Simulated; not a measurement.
Input file:

```
crystal:
  lattice:
    - [-2.2238139, 2.2238139, 5.36101075]
    - [2.2238139, -2.2238139, 5.36101075]
    - [2.2238139, 2.2238139, -5.36101075]
  atoms:
    - { symbol: Rh, position: [0.39056346, 0.39056346, 0.0] }
    - { symbol: Rh, position: [0.75, 0.25, 0.5] }
    - { symbol: Rh, position: [0.60943654, 0.60943654, 0.0] }
    - { symbol: Rh, position: [0.25, 0.75, 0.5] }
    - { symbol: O, position: [0.29446598, 0.0, 0.29446598] }
    - { symbol: O, position: [0.13855778, 0.13855778, 0.0] }
    - { symbol: O, position: [0.0, 0.29446598, 0.29446598] }
    - { symbol: O, position: [0.70553402, 0.0, 0.70553402] }
    - { symbol: O, position: [0.86144222, 0.86144222, 0.0] }
    - { symbol: O, position: [0.0, 0.70553402, 0.70553402] }
kpoints:
  mp_grid: { grid: [6, 6, 6] }
hamiltonian:
  xc: pbesol
scf:
  occupations: { method: fermi_dirac, width: 0.03 }
relax:
  f_tol: 0.01
  cell: {}
  max_steps: 120
output:
  write_density: true
  write_potential: true
  elf: true
  volumetric_format: npy
```

Command:

```sh
dft run input.yaml --threads 4 --pin off --max-ram 4608MiB --backend cpu --events-out ev --progress --plain --runs-dir out
```

Below, planes, directions and counts refer to the conventional cell (a = 4.36 Å, b = 4.36 Å, c = 13.21 Å, α = 90.00°, β = 90.00°, γ = 90.00°).

The fields are those of the run's last geometry, not of the input's.

Space group I4/mmm; a cell that goes back to a database of computed crystals (as listed there, or changed since), not necessarily the ambient phase; started from the K2Ga3-139 prototype, which need not be the ambient phase; computed without spin polarisation.

Level of theory: DFT, PBEsol, plane waves, PAW.

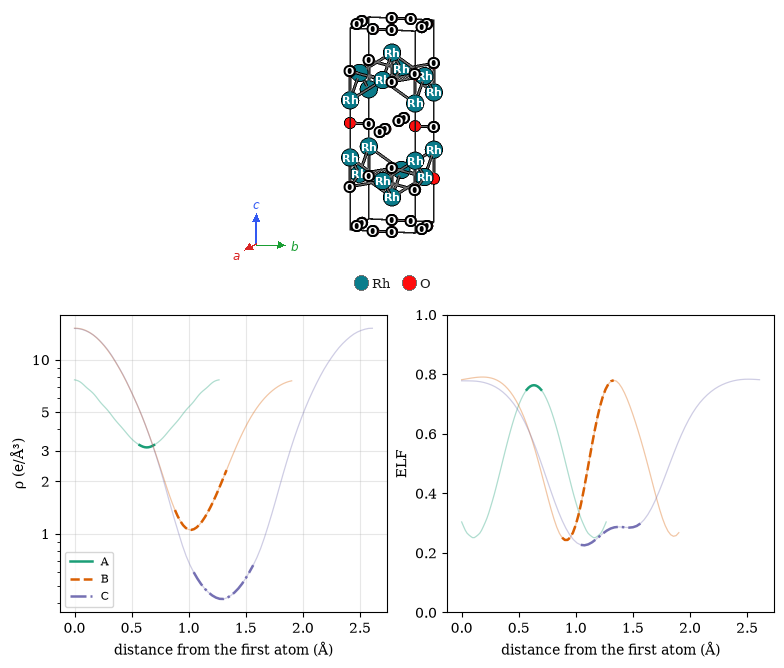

Rh2O3. Valence pseudo-density and ELF along straight lines between neighbouring atoms. Thin, pale parts lie inside the atomic spheres. The structure is drawn too.

Core electrons are frozen (PAW), and the valence fields are smoothed inside the atomic spheres.

Which curve belongs to which contact (O–O, Rh–O and Rh–Rh)? The first atom named is at distance zero.

Answer. Curve A: O–O (1.27 Å): the density is about 3.1 e/Å³ at the midpoint; the ELF peaks at about 0.75 between the atoms: localised, covalent bonding. Curve B: Rh–O (1.90 Å): ρ is about 1.1 e/Å³ halfway; the ELF peaks at about 0.80 in the valence shell of O, 0.6 Å from its nucleus, and is about 0.25 at the midpoint. Curve C: Rh–Rh (2.61 Å): ρ is about 0.42 e/Å³ halfway; the ELF is about 0.30 at the midpoint; no localised pair shows between them.

Timing: the PBEsol relaxation behind this (10 atoms in its input) needed 1.7 min (wall time) on 4 threads of Arm Neoverse V2, with a peak memory of 0.66 GiB. The host was shared, so the time is rough. The program was a development build.
